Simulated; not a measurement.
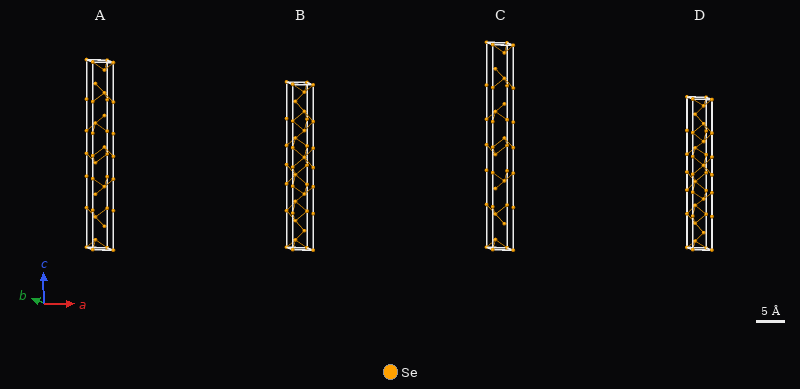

4 geometries from one relaxation of a crystal of Se (a generated structure, set up in R-3m) (coarse preliminary run), in shuffled order. The picture is a ball-and-stick view of the conventional cell (3 times the calculation's cell), seen slightly off an axis. Lengths and directions refer to the drawn axes.

Level of theory: DFT PBE, scalar-relativistic, plane waves, PAW. (plane-wave cutoff 420 eV; k-point mesh 6 × 6 × 6; occupations gaussian; smearing width 0.1 eV; no spin polarisation; cell and atoms relaxed; force threshold 0.04 eV/Å; at most 70 steps)

Put them in the order of the run, from the start to the converged end.

Answer. D, B, A, C. They are steps 0, 2, 5, 14, at +5.050 eV per cell of the calculation, +0.874 eV per cell of the calculation, +0.179 eV per cell of the calculation relative to the last. The largest moves relative to the cell, 0.54 Å, are those of Se atoms. The volume changes by +55.5 %, with a = b 3.536 → 3.780 Å (+6.9 %), c 27.233 → 37.054 Å (+36.1 %). Among the contacts that change: Se–Se 3.233 → 4.614 Å, Se–Se 2.649 → 3.751 Å, Se–Se 3.315 → 3.811 Å, Se–Se 2.423 → 2.684 Å. Near contacts open: Se–Se (2.65 → 3.75 Å). Bond angles that change, for instance: Se–Se–Se 93.7° → 89.5°, Se–Se–Se 86.3° → 90.5°, Se–Se–Se 87.4° → 89.5°. The space group stays R-3m (No. 166). The energy falls by 5.050 eV per cell of the calculation in 12 accepted moves (14 points after the start). Largest force component: 1.6 eV/Å at the start, 0.0054 eV/Å at the end. Pressure: 47.76 GPa at the start and 0.04 GPa at the end. The SCF was repeated twice at an unchanged geometry on a basis and grid sized afresh for the cell, which shifted the energy by 76.3 meV per cell of the calculation at most. The run took 3.4 min on 1 thread of Arm Neoverse V1, with other jobs on the host, peak memory 0.51 GiB.
